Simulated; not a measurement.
System: In3GaP4, space group P-43m (No. 215), 8 atoms in the cell.

```cif
data_structure
_symmetry_space_group_name_H-M 'P-43m'
_symmetry_Int_Tables_number 215
_cell_length_a 5.8462
_cell_length_b 5.8462
_cell_length_c 5.8462
_cell_angle_alpha 90.000
_cell_angle_beta 90.000
_cell_angle_gamma 90.000
_cell_volume 199.81
loop_
_atom_site_label
_atom_site_type_symbol
_atom_site_symmetry_multiplicity
_atom_site_Wyckoff_symbol
_atom_site_fract_x
_atom_site_fract_y
_atom_site_fract_z
_atom_site_occupancy
In1 In 3 c 0.50000 0.00000 0.50000 1
Ga1 Ga 1 a 0.00000 0.00000 0.00000 1
P1 P 4 e 0.23903 0.76097 0.76097 1
```

Level of theory: DFT PBE, scalar-relativistic, plane waves, PAW, no spin polarisation, 6×6×6 k mesh, 420 eV cutoff, Gaussian smearing of 0.02 eV.

What will the band structure and density of states look like? The path is Γ–X–M–Γ–R–X|R–M.

The bands leave a gap. The gap along this path is 0.62 eV and direct: both edges lie at Γ. Three bands meet at the valence-band top at Γ: it is triply degenerate (spin aside). The top valence band spans 1.2 eV and the lowest conduction band 2.3 eV. The direct gaps are 3.58 eV at X, 1.75 eV at R and 3.33 eV at M.

The structure is an invented one, so it need not be a known or stable phase.

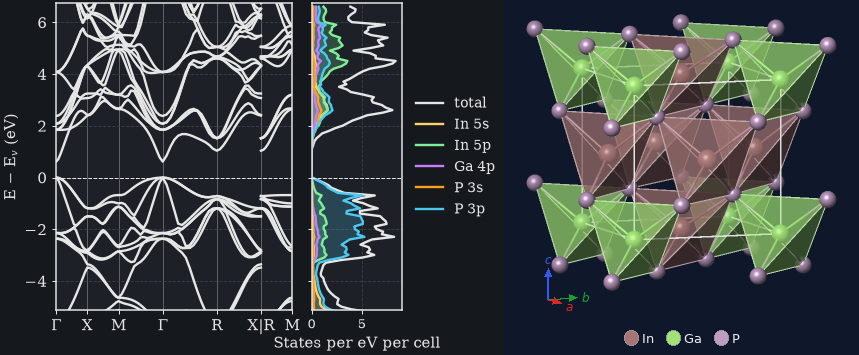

Band structure and density of states, beside the structure. Energies are counted from the top of the valence band. The partial curves are projected on Löwdin-orthogonalised atomic shells.

The PBE single point behind this (8 atoms in its input) needed 44 s of wall time on 4 threads of Arm Neoverse V2, with a peak memory of 0.93 GiB. The command was `dft run input.yaml --threads 4 --pin off --max-ram 8192MiB --backend cpu --events-out ev --progress --plain --runs-dir out`. The host was shared, so the time is rough. The program was a development build.
